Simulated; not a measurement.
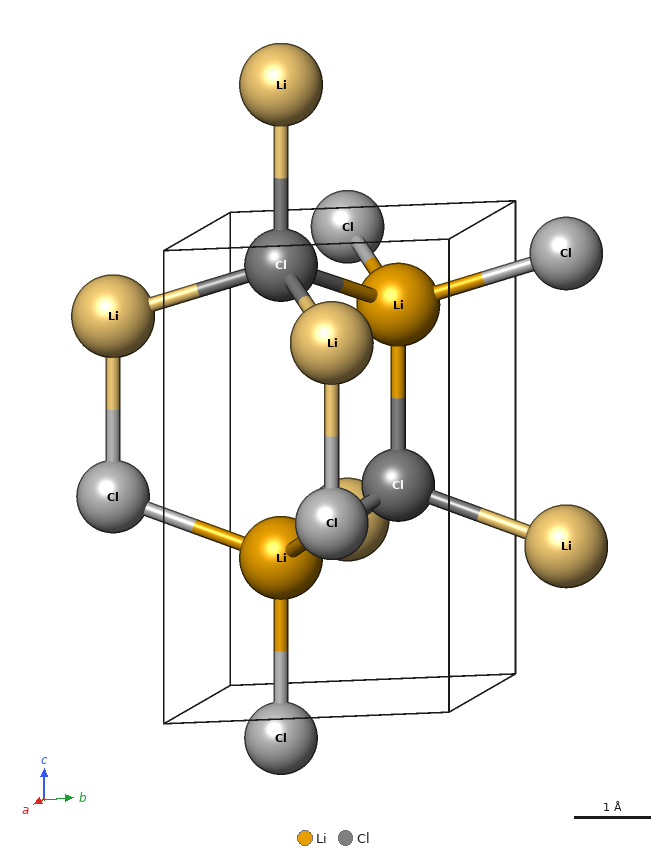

View slightly off an axis, drawn as a ball-and-stick model. The frame is the conventional unit cell; atoms at its boundary are shown with their periodic copies. Every bond is drawn to its end, so some atoms lie outside the box, in fainter colours. Cell: a = 3.93 Å, b = 3.93 Å, c = 6.28 Å, α = 90.00°, β = 90.00°, γ = 120.00°.

Source of the structure: a structure type filled with these elements by a generator (whether the compound takes this form wasn't checked). Earlier steps of the study may have refined or changed the cell and positions. It went into a calculation with the program.

### Notes on the structure:

Formula: LiCl. Space group: P6_3mc (No. 186). Lattice: primitive hexagonal. Among the common structure types it is wurtzite. Atoms per cell: 4 (2 Li, 2 Cl). Each Li has four Cl in a tetrahedral arrangement at about 2.4 Å. Each Cl has four Li in a tetrahedral arrangement at about 2.4 Å. The bonds build a three-dimensional framework.

Level of theory: DFT PBE, scalar-relativistic, plane waves, PAW. Settings were a plane-wave cutoff of 420 eV, a 6×6×4 k-point grid, Gaussian smearing of 0.02 eV, no spin polarisation.

### Is it conducting or gapped at this level?

An insulator at this level, with a gap of 5.93 eV, direct.

### What are the atomic charges by Bader's partition?

Li +0.89 e; Cl -0.89 e.

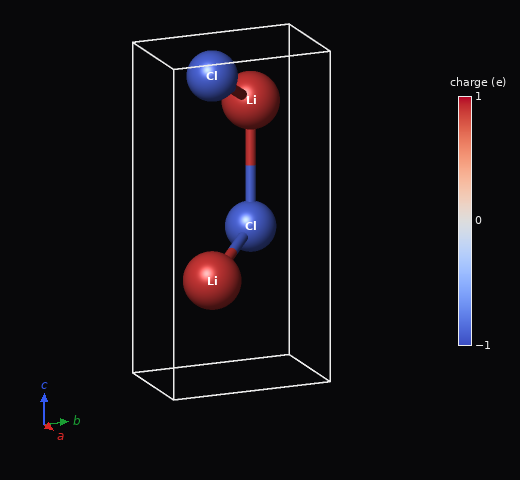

The atoms coloured by those charges. The run's cell of 4 atoms is drawn.

### Do the forces and the stress vanish for this geometry?

Yes. All forces vanish to within 0.01 eV/Å. The pressure is 0.0 GPa, close to zero.

Timing: the PBE single point behind this (4 atoms in its input) needed 33 s of wall time on one thread of Arm Neoverse V2, with a peak memory of 0.35 GiB. Command: `dft run input.yaml --threads 1 --pin off --max-ram 2560MiB --backend cpu --events-out ev --progress --plain --runs-dir out`. The host was shared, and the program was a development build.
